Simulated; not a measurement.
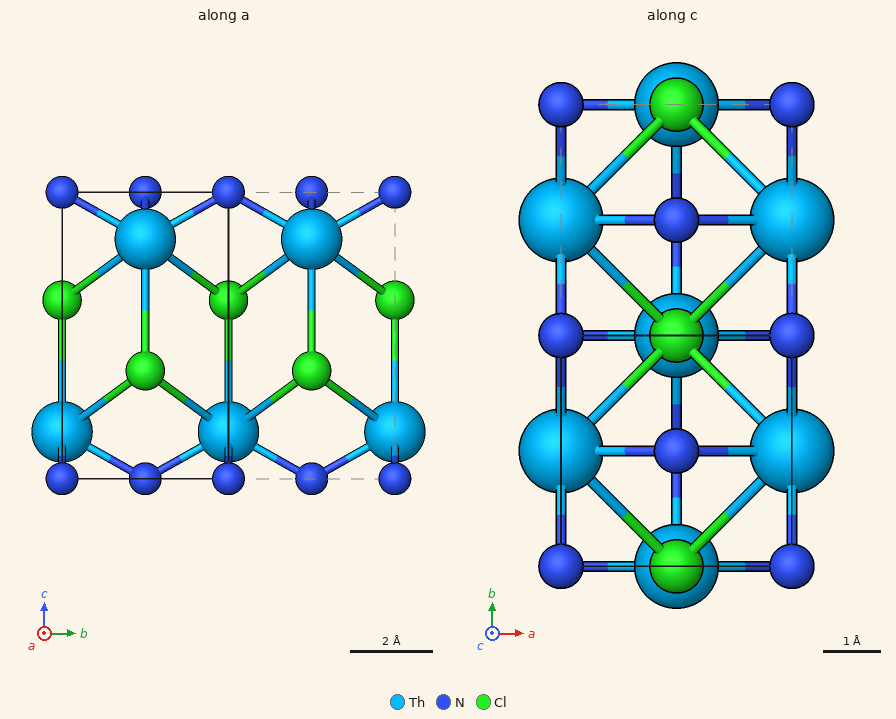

Drawn in the ball-and-stick manner and seen along the a axis and along the c axis. A 1×2×1 array of cells is drawn; the conventional unit cell has the solid edges.

ThNCl, space group P4/nmm (No. 129), a = 4.09 Å, b = 4.09 Å, c = 7.05 Å, α = 90.00°, β = 90.00°, γ = 90.00°.

Level of theory and settings: DFT PBE, scalar-relativistic, plane waves, PAW, a 420 eV plane-wave basis, k-points on a 6×6×4 grid, Gaussian smearing of 0.05 eV, no spin polarisation.

Question: What does the calculation say: metal or gapped?

Answer: A semiconductor at this level, with a gap of 2.52 eV on the k-mesh (the true edges may lie between mesh points, so the gap can be somewhat smaller).

The cell started as a structure type filled with these elements by a generator (whether the compound takes this form wasn't checked). The atoms were relaxed in a fixed cell with DFT PBE, scalar-relativistic, plane waves, PAW.

Run time: the PBE elastic-constant run behind this (6 atoms in its input) took 2 min of wall time on 4 threads (processor not recorded). The program was a development build.
